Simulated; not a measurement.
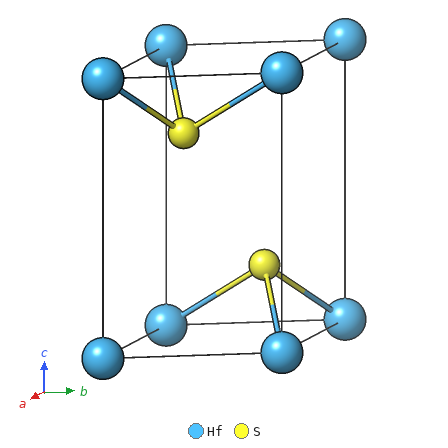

System: HfS₂, space group P-3m1 (No. 164) (cell built by us, not taken from a database). The picture shows the cell.

Starting cell:
```
CELL_PARAMETERS angstrom
3.70290 0.00000 0.00000
-1.85145 3.20681 0.00000
0.00000 0.00000 5.81957
ATOMIC_POSITIONS crystal
Hf 0.00000 0.00000 0.00000
S 0.33333 0.66667 0.24143
S 0.66667 0.33333 0.75857
```

Computed with an electronic-structure code: Born effective charges by linear response at the zone centre, in units of the proton charge, Cartesian axes of the given cell; DFT, r2SCAN, plane waves, PAW. Level: r2SCAN, no spin polarisation.

```json
{"setting": "periodic directions", "value": "3"}
{"setting": "potentials", "value": "PAW"}
{"setting": "wave cutoff", "value": "500 eV"}
{"setting": "k mesh", "value": "6×6×4"}
```

Predict the mean Born effective charge of each atom. The cases: Hf; S 1; S 2.

The largest in size is that of Hf, 4.99 e, and the charges add up to 0.00 e. Hf is the most anisotropic: its diagonal components run from 1.91 to 6.53 e.

| atom | mean Born effective charge (e) | Born charge xx (e) | Born charge zz (e) |
| --- | --- | --- | --- |
| Hf | 4.99 | 6.529 | 1.907 |
| S 1 | −2.49 | −3.264 | −0.954 |
| S 2 | −2.49 | −3.264 | −0.954 |

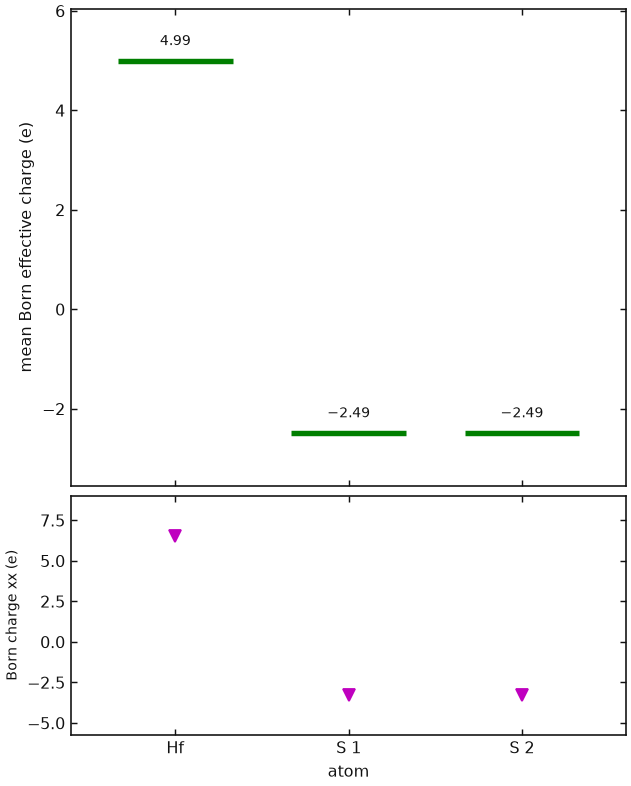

The run behind this (3 atoms in its input) took 2.1 min on 2 threads of AMD EPYC 7R13 (Zen 3), with a peak memory of 1.7 GiB. The command was `dft run input.yaml --threads 2 --pin off --max-ram 18432MiB --backend cpu --events-out ev --progress --plain --runs-dir out`. The host was shared with other jobs. The program was a development build.
